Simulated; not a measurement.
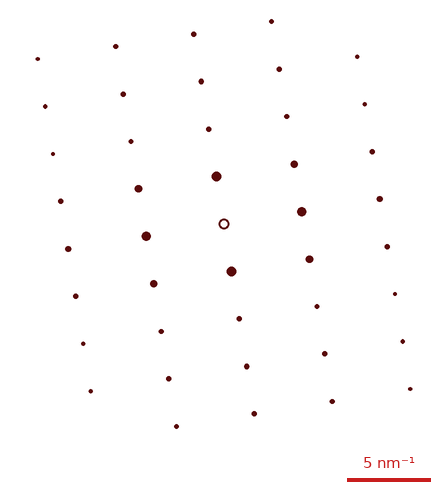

Kinematic zone-axis pattern, calculated for 80 keV electrons with B = 0.5 Å².

Phase: InP, space group P6_3mc (No. 186), a = 4.21 Å, c = 6.90 Å (hexagonal axes). Structure: the end point of a relaxation with the program, DFT PBE, scalar-relativistic, plane waves, PAW; the starting structure was generated, so it need not be a known form of this composition.

```json
{"atom": "In", "site": "2b", "symmetry": "3m.", "x": "0.3333", "y": "0.6667", "z": "0.0001"}
{"atom": "P", "site": "2b", "symmetry": "3m.", "x": "0.3333", "y": "0.6667", "z": "0.3749"}
```

**Determine the zone axis from the geometry of the pattern.**

The spots form a rectangular net whose two shortest vectors correspond to d = 3.45 Å and 2.10 Å, 90.0° apart. They index as 0 0 2 and 1 -2 0, so the zone axis is [210] (or an equivalent direction of <210>).

**Which reflections of this zone are missing, and why?**

A glide plane extinguishes reflections such as 1 -2 -1, 1 -2 1, 1 -2 -3; a screw axis and a glide plane both extinguish reflections such as 0 0 1, 0 0 3, 0 0 5.

Time and hardware: the PBE cell relaxation behind this (4 atoms in its input) took 78 s of wall time on one thread of Arm Neoverse V1, with a peak memory of 0.41 GiB. The host was shared, so the time is rough. The program was a development build.
